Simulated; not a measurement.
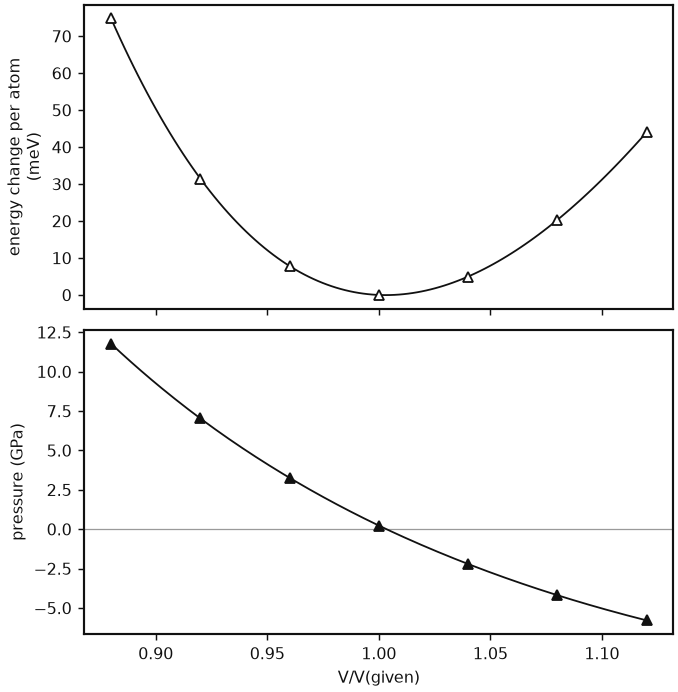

Figure. Energy change per atom and pressure against V/V(given) for Ge, space group P6_3/mmc (No. 194).

V(given) is 18.85 Å³/atom.

A third-order Birch–Murnaghan fit gives V0 = 18.90 Å³/atom, B0 = 66.8 GPa and B′ = 4.3. The energy change per atom is 74.79 meV at V/V(given) 0.88 and 43.99 meV at 1.12; the lowest computed point is at V/V(given) 1.00 (0.00 meV), and no other minimum shows. The pressure falls from 11.77 GPa at V/V(given) 0.88 to −5.79 GPa at 1.12, and changes sign near 1.00.

Computed with an electronic-structure code: plane-wave DFT, scalar-relativistic PAW made under PBE with cores redone for the functional, no dispersion; the given relaxed cell is scaled uniformly, energy at zero smearing counts from the unscaled cell, pressure at the given Fermi-Dirac smearing is positive in compression. Level: r2SCAN, no spin polarisation.

wave cutoff 500 eV; smearing width 0.1 eV; k mesh 13×13×4.

The given structure:
```
CELL_PARAMETERS angstrom
3.02547 0.00000 0.00000
-1.51273 2.62013 0.00000
0.00000 0.00000 9.50919
ATOMIC_POSITIONS crystal
Ge 0.00000 0.00000 0.00000
Ge 0.00000 0.00000 0.50000
Ge 0.33333 0.66667 0.25000
Ge 0.66667 0.33333 0.75000
```

Input of one of the runs behind the figure:
```
crystal:
  lattice:
    - [2.9845786197, 0.0, 0.0]
    - [-1.4922893098, 2.5847209042, 0.0]
    - [0.0, 0.0, 9.3806729222]
  atoms:
    - { symbol: Ge, position: [1.0, 0.0, 1.0] }
    - { symbol: Ge, position: [1.0, 0.0, 0.5] }
    - { symbol: Ge, position: [0.3333333333, 0.6666666667, 0.25] }
    - { symbol: Ge, position: [0.6666666667, 0.3333333333, 0.75] }
hamiltonian:
  xc: r2scan
  pseudopotentials:
    kind: paw
    paw:
      Ge: "pseudopotentials/Ge.paw"
basis:
  ecutwfc: 500
  fft_grid_basis: typed
kpoints:
  mp_grid: { grid: [13, 13, 4], shift: [0, 0, 0] }
magnetization:
  spin_polarized: false
scf:
  occupations: { method: fermi_dirac, width: 0.1 }
  lower_state_search: "off"
output:
  stress: true
```

Launched with:
```bash
dft run input.yaml --threads 1 --pin off --max-ram 3584MiB --backend cpu --events-out ev --progress --plain --runs-dir out
```

Cost: 7 timed runs behind this (r2SCAN equation of state; inputs of 4 atoms) needed 28 to 37 s of wall time each (median 31 s), on one thread of Intel Xeon Platinum 8259CL (Skylake/Cascade Lake). The hosts were shared, so the times are rough. The program was a development build.
